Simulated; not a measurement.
# AlGaP2: band-structure calculation (part 1 of 2)

AlGaP2 (I-42d, 8 atoms in the cell), computed with DFT, r2SCAN, plane waves, PAW, no spin polarisation.

The structure was built on a prototype by a generator; it need not be a known phase. The geometry comes from this level: r2SCAN. Figures and captions count atoms from 1; the log counts them from 0 in places.

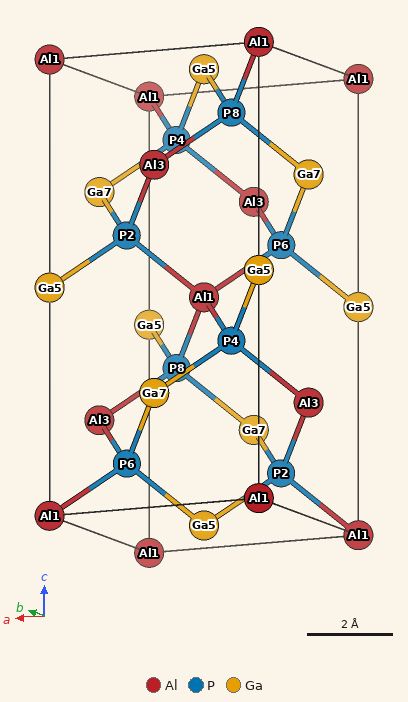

The structure (ball-and-stick view of the cell 2 times as large as that of the calculation, set on its symmetry axes, seen at an oblique angle; atoms are numbered from 1 in the order of the input). An atom can appear more than once, as a periodic image.

**Key numbers**

| quantity | value |
| --- | --- |
| outcome | converged |
| space group (tolerance 0.01 Å) | I-42d (122) |
| electrons treated | 52 |
| free energy | −11703.0740 eV |
| Fermi energy | 5.819 eV |
| gap on the k-point mesh | 1.91 eV |
| pressure | 0.01 GPa |
| largest force (length of the vector) | under 0.001 eV/Å |
| hardware | 4 threads of Arm Neoverse V1, 24 GiB of memory available, shared host |
| wall time | 13 s (CPU time 51 s) |
| peak memory | 0.95 GiB |

**Input file**
```yaml
crystal:
  lattice:
    - [-2.7326862432, 2.7326862432, 5.4672931318]
    - [2.7326862432, -2.7326862432, 5.4672931318]
    - [2.7326862432, 2.7326862432, -5.4672931318]
  atoms:
    - { symbol: Al, position: [0.0, 0.0, 0.0] }
    - { symbol: P, position: [0.375, 0.3753753431, 0.5003753431] }
    - { symbol: Al, position: [0.75, 0.25, 0.5] }
    - { symbol: P, position: [0.1253753431, 0.625, 0.0003753431] }
    - { symbol: Ga, position: [0.5, 0.5, 0.0] }
    - { symbol: P, position: [0.875, 0.8746246569, 0.4996246569] }
    - { symbol: Ga, position: [0.25, 0.75, 0.5] }
    - { symbol: P, position: [0.6246246569, 0.125, -0.0003753431] }
kpoints:
  mp_grid: { grid: [6, 6, 6] }
  band_path:
    path:
      - [0.0, 0.0, 0.0]
      - [0.0, 0.0, 0.5]
      - [0.25, 0.25, 0.25]
      - [0.0, 0.5, 0.0]
      - [0.5, 0.5, -0.5]
      - [0.3124560955, 0.6875439045, -0.3124560955]
      - [-0.3124560955, 0.3124560955, 0.3124560955]
      - [-0.1249121911, 0.1249121911, 0.5]
      - [0.5, 0.5, -0.1249121911]
    npoints: 1
hamiltonian:
  xc: r2scan
scf:
  occupations: { method: fixed }
  n_extra_bands: 6
output:
  forces: true
  stress: true
  eigenvalues: true
  write_density: true
  write_potential: true
  elf: true
  volumetric_format: npy
```

Launched with:
```bash
dft run input.yaml --threads 4 --pin off --max-ram 6451MiB --backend cpu --events-out ev --progress --plain --runs-dir out
```

**What the program printed**
```
scf.n_extra_bands = 6 over 26 filled bands (N_el = 52.0): the run solves 32 bands
Engine: dft, aarch64-unknown-linux-gnu
Pseudopotentials: kind: paw
Pseudopotential: Al, paw, valence charge 3, recommended cutoff 500 eV (meta_gga), Al.paw
Pseudopotential: P, paw, valence charge 5, recommended cutoff 500 eV (meta_gga), P.paw
Pseudopotential: Ga, paw, valence charge 13, recommended cutoff 500 eV (meta_gga), Ga.paw
Functional definition: r2SCAN
  parameter k0 = 0.174
  parameter k1 = 0.065
  parameter a1 = 4.9479
  exchange = r2scan_x(k0 = k0, k1 = k1, a1 = a1)
  correlation = r2scan_c
Crystal: 8 atoms, lattice volume = 163.310 Å³
Basis set: ecut = 500 eV, 4167 PW (Γ), exchange–correlation on 200×200×200 points (64 copies of the dense FFT grid, shifted against one another)
Bands: 32, of which v1, the nominal top of the filled ones, is band 26 counted from 1 (25 counted from 0)
Symmetry: 8 space group operations
Space group: I-42d (ITA 122), of the structure as read, at distance tolerance 5.5e-5 Å
k-points: 30 of 216 (time reversal used)
Non-local potential: Al, projectors of the file, l = 0: 2, l = 1: 2, l = 2: 1
Non-local potential: P, projectors of the file, l = 0: 2, l = 1: 2, l = 2: 2
Non-local potential: Ga, projectors of the file, l = 0: 2, l = 1: 2, l = 2: 3, l = 3: 1
PAW form: soft (Blöchl's): semilocal exchange-correlation on the pseudo side does not see the compensation charge
PAW frozen core: Al, regenerated for the run's functional (the file was generated under x = pbe(κ = 0.804, μ = 0.2195149727645171), c = pbe(β = 0.06672455060314922))
PAW frozen core: P, regenerated for the run's functional (the file was generated under x = pbe(κ = 0.804, μ = 0.2195149727645171), c = pbe(β = 0.06672455060314922))
PAW frozen core: Ga, regenerated for the run's functional (the file was generated under x = pbe(κ = 0.804, μ = 0.2195149727645171), c = pbe(β = 0.06672455060314922))
PAW one-centre angular grid: Al, 302 points (default); XC on 160 Gauss nodes
PAW one-centre angular grid: P, 302 points (default); XC on 160 Gauss nodes
PAW one-centre angular grid: Ga, 590 points (default); XC on 160 Gauss nodes
Initial density: superposition of atomic densities (neutral atoms: chi_scale 0, normalization atom), corrected by the library's trained network
Initial wavefunctions: pseudopotential atomic-orbital guess
Functional: x = r2scan, c = r2scan; τ floored in thin density (d = 2e-4 eV/Å³)
SCF iter   1: F=—  HF=-11702.995880 eV  |F-HF|=—  |Δ(HF+E_count)|=         —  Δρ=5.97e-3  dr2=3.93e-2  dr2_τ=4.01e-2  ethr=1.77e-3  ⟨swp⟩=6.1  Hψ=4028  notcnv=0  defer=113
preconditioner: auto → Resta (q_TF=auto, 2.255 Å⁻¹)  ε∞=3.7  [insulator: Δε(μ)=1.854 eV  Ē_g=12.647 eV  n_scr=30 (ndim 8)  ℏωp=21.0 eV  f_vac=0.000  ε∞_Penn≈3.7]
SCF iter   2: F=—  HF=-11703.074705 eV  |F-HF|=—  |Δ(HF+E_count)|=   7.88e-2  Δρ=2.19e-3  dr2=6.33e-3  dr2_τ=1.91e-4  ethr=7.56e-5  ⟨swp⟩=3.0  Hψ=2111  notcnv=0  defer=119
SCF iter   3: F=—  HF=-11703.074021 eV  |F-HF|=—  |Δ(HF+E_count)|=   6.84e-4  Δρ=1.66e-3  dr2=2.93e-3  dr2_τ=3.61e-5  ethr=1.22e-5  ⟨swp⟩=2.0  Hψ=1750  notcnv=0  defer=119
SCF iter   4: F=—  HF=-11703.074090 eV  |F-HF|=—  |Δ(HF+E_count)|=   6.83e-5  Δρ=3.72e-4  dr2=2.13e-4  dr2_τ=4.16e-6  ethr=5.63e-6  ⟨swp⟩=2.8  Hψ=1420  notcnv=0  defer=119
SCF iter   5: F=—  HF=-11703.074060 eV  |F-HF|=—  |Δ(HF+E_count)|=   2.93e-5  Δρ=6.89e-5  dr2=9.39e-6  dr2_τ=3.31e-7  ethr=4.10e-7  ⟨swp⟩=3.0  Hψ=1720  notcnv=0  defer=119
SCF iter   6: F=—  HF=-11703.074043 eV  |F-HF|=—  |Δ(HF+E_count)|=   1.72e-5  Δρ=1.43e-5  dr2=5.21e-7  dr2_τ=4.86e-9  ethr=1.81e-8  ⟨swp⟩=2.0  Hψ=1281  notcnv=0  defer=118
SCF iter   7: F=-11703.074043 eV  HF=-11703.074043 eV  |F-HF|=1.31e-10  |Δ(HF+E_count)|=   7.43e-8  Δρ=2.20e-6  dr2=9.13e-9  dr2_τ=3.01e-10  ethr=1.92e-10  ⟨swp⟩=20.3  Hψ=9051  notcnv=0
SCF 1 converged in 7 iterations: F = -11703.074043 eV  dr2 = 9.13e-9
  greatest PAW one-centre occupation: 0.993 electrons in one spin orbital (limit 2), on the Ga atom at site 6 (counted from 0), in its partial waves of l = 2
NSCF: frozen V_eff on 9 k-points
SCF converged after 7 iterations
Free energy (F): -11703.074043 eV
Harris-Foulkes:  -11703.074043 eV  (|F-HF|=1.31e-10)
Internal energy: -11703.074043 eV  (E = F + TS)
E sigma→0 (E₀):  -11703.074043 eV
Fermi energy:    5.818852 eV
--- Per-component energies (eV) ---
  E_band       = -149.161170
  E_kinetic    = 558.699845
  E_local      = -5165.385911  (includes V_loc(G=0)·N_el)
  E_nonlocal   = 1007.964830
  E_hartree    = 2380.846906
  E_xc         = -433.094463
  E_vxc        = -442.702880  (∫ρ·V_xc dr)
  E_paw        = -7258.291639  (= ΣΔE_a)
  E_vpaw       = -889.584754  (= ΣTr[D̂ρ^β])
  E_aug_tail   = -0.000080  (compensation charges beyond the density's cutoff)
  E_vtau       = 20.153301  (kinetic-family band-sum trace: ∫τ·v_τ [+ j·A + Jᵃ·Aᵃ] dr)
  E_ewald      = -2792.023807
  E_core_change = -1.789724  (= ΣΔE_core)
  E_smearing   = -0.000000  (= −TS)
  E_closure    = -0.000000  (closes the sum)
  Σ components = -11703.074043   (vs F -11703.074043, Δ=0.00e0)
--- Forces (eV/Å), atoms counted from 1 ---
  atom   1  Al     0.00000000     0.00000000     0.00000000
  atom   2  P      0.00012363     0.00000000    -0.00000000
  atom   3  Al     0.00000000    -0.00000000     0.00000000
  atom   4  P     -0.00000000     0.00012363     0.00000000
  atom   5  Ga     0.00000000    -0.00000000     0.00000000
  atom   6  P     -0.00012363     0.00000000     0.00000000
  atom   7  Ga     0.00000000     0.00000000     0.00000000
  atom   8  P     -0.00000000    -0.00012363    -0.00000000
  max |Σ_I F_I| component: 6.94e-18 eV/Å
--- Stress (GPa, compression-positive) ---
        0.012638       0.000000       0.000000
        0.000000       0.012638      -0.000000
       -0.000000       0.000000       0.016527
  P = ⅓ Tr σ = 0.0139 GPa (0.139 kbar)
--- Band table (eV; the first three rows and the last of 30) ---
  k-point 0: bands = ["-8.9735", "-8.9735", "-8.9641", "-8.8996", "-8.8911", "-8.8911", "-8.8354", "-8.8335", "-8.8222", "-8.8175", "-6.6590", "-3.9046", "-3.8352", "-3.8352", "-0.7864", "-0.0430", "0.4170", "2.3514", "2.3526", "2.6335", "2.6335", "3.3490", "3.3490", "5.8133", "5.8133", "5.8189", "7.7323", "8.2019", "8.9329", "10.3746", "10.3749", "10.3749"]
  k-point 1: bands = ["-8.9753", "-8.9723", "-8.9636", "-8.9028", "-8.8952", "-8.8926", "-8.8337", "-8.8315", "-8.8220", "-8.8181", "-6.4312", "-4.1130", "-4.0998", "-3.8907", "-0.6388", "-0.0109", "0.4247", "2.3182", "2.3399", "2.4909", "3.5302", "3.5361", "3.5383", "4.4041", "5.2422", "5.7296", "8.1416", "9.5163", "9.5581", "10.2628", "10.3919", "10.4965"]
  k-point 2: bands = ["-8.9781", "-8.9741", "-8.9552", "-8.9177", "-8.8980", "-8.8956", "-8.8294", "-8.8272", "-8.8220", "-8.8204", "-5.7937", "-4.5554", "-4.5082", "-4.0950", "-0.5211", "-0.2819", "0.3427", "1.9415", "2.3589", "3.6636", "3.6880", "3.9275", "4.0639", "4.4889", "4.4979", "5.3954", "8.6980", "9.2237", "9.6531", "10.3125", "10.5376", "10.5490"]
  k-point 29: bands = ["-8.9800", "-8.9800", "-8.9358", "-8.9358", "-8.8819", "-8.8819", "-8.8400", "-8.8400", "-8.8147", "-8.8147", "-5.6577", "-5.6577", "-3.9045", "-3.9045", "-0.3809", "-0.3809", "2.5685", "2.5685", "3.3427", "3.3427", "3.3461", "3.3461", "4.2850", "4.2850", "4.2972", "4.2972", "7.7472", "7.7472", "8.0496", "8.0496", "8.8236", "8.8236"]
```

**File bands.tsv**
```
# k_distance	band_0	band_1	band_2	band_3	band_4	band_5	band_6	band_7	band_8	band_9	band_10	band_11	band_12	band_13	band_14	band_15	band_16	band_17	band_18	band_19	band_20	band_21	band_22	band_23	band_24	band_25	band_26	band_27	band_28	band_29	band_30	band_31
# fermi_ev = 5.818852
# lock_threshold_ev = 1e-6
# [0, 0, 0] at k_distance = 0.000000
# [0, 0, 0.5] at k_distance = 0.812915
# [0.25, 0.25, 0.25] at k_distance = 1.100223
# [0, 0.5, 0] at k_distance = 1.675040
# [0.5, 0.5, -0.5] at k_distance = 2.317661
# [0.3124560955, 0.6875439045, -0.3124560955] at k_distance = 2.748875
# [-0.3124560955, 0.3124560955, 0.3124560955] at k_distance = 3.391270
# [-0.1249121911, 0.1249121911, 0.5] at k_distance = 3.822484
# [0.5, 0.5, -0.1249121911] at k_distance = 4.464879
# levels_relative_to = fermi_ev
# free_energy_ev = -11703.074043
# largest_residual_norms_ev = 2.562e-4 2.891e-4 3.253e-4 2.783e-4 2.475e-4 2.766e-4 1.521e-3 1.674e-3 2.033e-4 2.149e-4 1.145e-3 1.175e-3 1.047e-3 1.109e-3 1.366e-3 1.091e-3 1.210e-3 1.136e-3 1.204e-3 1.381e-3 1.268e-3 1.066e-3 9.476e-4 6.071e-4 1.112e-3 7.850e-4 1.107e-3 1.249e-3 1.464e-3 1.697e-3 2.145e-3 2.032e-3
0.000000	-14.792332	-14.792332	-14.782986	-14.718498	-14.709992	-14.709992	-14.654280	-14.652352	-14.641019	-14.636310	-12.477847	-9.723469	-9.654038	-9.654038	-6.605279	-5.861806	-5.401869	-3.467451	-3.466229	-3.185316	-3.185316	-2.469803	-2.469803	-0.005504	-0.005504	0.000000	1.913416	2.383056	3.114006	4.555794	4.556094	4.556094
0.812915	-14.796572	-14.796572	-14.756783	-14.756783	-14.716591	-14.716591	-14.643365	-14.643365	-14.642343	-14.642343	-10.779747	-10.779747	-10.432230	-10.432230	-6.299192	-6.299192	-4.904828	-4.904828	-3.181523	-3.181523	-1.076990	-1.076990	-0.967622	-0.967622	-0.944381	-0.944381	2.533409	2.533409	3.999031	3.999031	5.094947	5.094947
1.100223	-14.796628	-14.796628	-14.756584	-14.756584	-14.716726	-14.716726	-14.643389	-14.643389	-14.642304	-14.642304	-10.765043	-10.765043	-10.453055	-10.453055	-6.034144	-6.034144	-5.447073	-5.447073	-2.111004	-2.111004	-1.955028	-1.955028	-1.043055	-1.043055	-0.970709	-0.970709	3.093796	3.093796	3.951666	3.951666	5.039798	5.039798
1.675040	-14.801433	-14.788171	-14.775979	-14.734386	-14.718812	-14.705077	-14.652610	-14.651126	-14.638034	-14.636423	-11.398750	-11.124333	-10.026439	-9.945211	-6.025999	-5.339301	-4.202615	-3.728537	-3.709992	-3.603090	-2.253686	-2.175267	-2.110741	-2.100143	-1.181491	-1.043417	3.694579	3.893552	4.173130	4.234148	4.827378	5.093505
```
